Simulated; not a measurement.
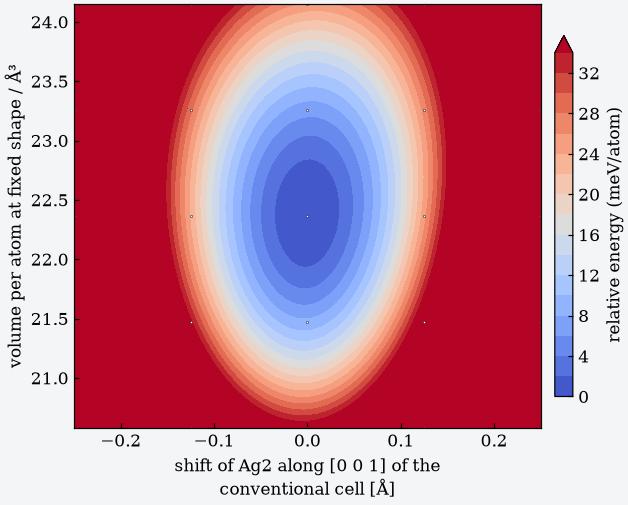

GdAg₂ (I4/mmm, No. 139; 3 atoms in the cell). The energy is mapped over a free internal coordinate and the cell. First axis: shift of Ag2 along [0 0 1] of the conventional cell, Cartesian (0 0 1), its symmetry partners moved as symmetry demands (measured in the relaxed cell). Second axis: volume per atom at fixed shape. Nothing is relaxed (all other coordinates fixed). The scan uses a 5 × 5 grid. Points are written as (first, second). All energies are given in meV/atom relative to the lowest grid point. Open f shells are treated without U or spin-orbit coupling. Computed with DFT PBE, scalar-relativistic, plane waves, PAW. Settings: cutoff 420 eV, k-mesh 14×14×14, gaussian smearing 0.15 eV, spin-polarised.

The picture shows filled contours, dots at the grid points, one colour for all values above the top of the scale. Between grid points the surface is interpolated.

Q: Estimate the position of the minimum and the force constants in these coordinates.

A: The interpolated minimum is at the first coordinate ≈ 0.000 Å, volume per atom at fixed shape ≈ 22.36 Å³. The curvatures there are about 8.8 eV/Å² and 0.057 eV/(Å³)², with a cross term of about −0.04 eV/(Å·Å³) (per cell of 3 atoms). Round the minimum the two coordinates are weakly coupled (coupling −0.06 in units of the two stiffnesses).

The run behind this (3 atoms in its input) took 13 min (wall time) on 4 threads of Arm Neoverse V1. Launch command: `dft run input.yaml --threads 4 --pin off --max-ram 10240MiB --backend cpu --events-out ev --progress --plain --runs-dir out`. The host was shared with other jobs. The program was a development build.
